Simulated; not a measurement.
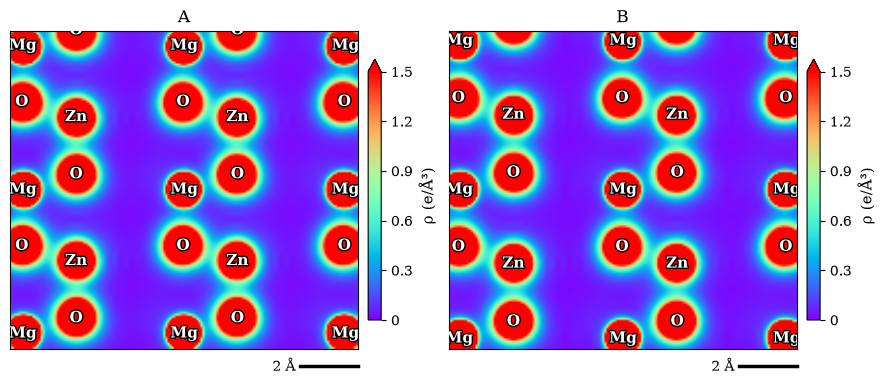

Mg2ZnO3. The valence charge density (pseudo) of two cells that differ in size and shape, on the (100) plane of each (indices in the axes of the calculation cell), at one length scale and on one colour scale; one has 11.1 and the other 11.9 Å³ an atom.

All numbers below come from an electronic-structure code, DFT PBE, scalar-relativistic, plane waves, PAW.

The density is the valence pseudo-density of a PAW calculation; it isn't the true density close to the nuclei.

Q: Which panel shows the smaller cell, and what does the compression change?

A: Panel A is the smaller cell, by 6 % in volume. From the larger cell to the smaller, one Zn–O contact goes from 2.00 to 1.97 Å, and the density at its midpoint from 0.58 to 0.63 e/Å³; Mg–O goes from 1.96 to 1.92 Å, and the density at its midpoint from 0.47 to 0.51 e/Å³; the pressure goes from 3.8 to 13 GPa; the Kohn–Sham gap goes from 2.6 eV to 2.9 eV.

Time and hardware: of two timed runs behind this (PBE fixed-volume relaxation; inputs of 12 atoms), the shorter took 3.3 min of wall time and the longer 4.5 min, on one thread of Intel Xeon Platinum 8259CL (Skylake/Cascade Lake). The hosts were shared, so the times are rough. The program was a development build.
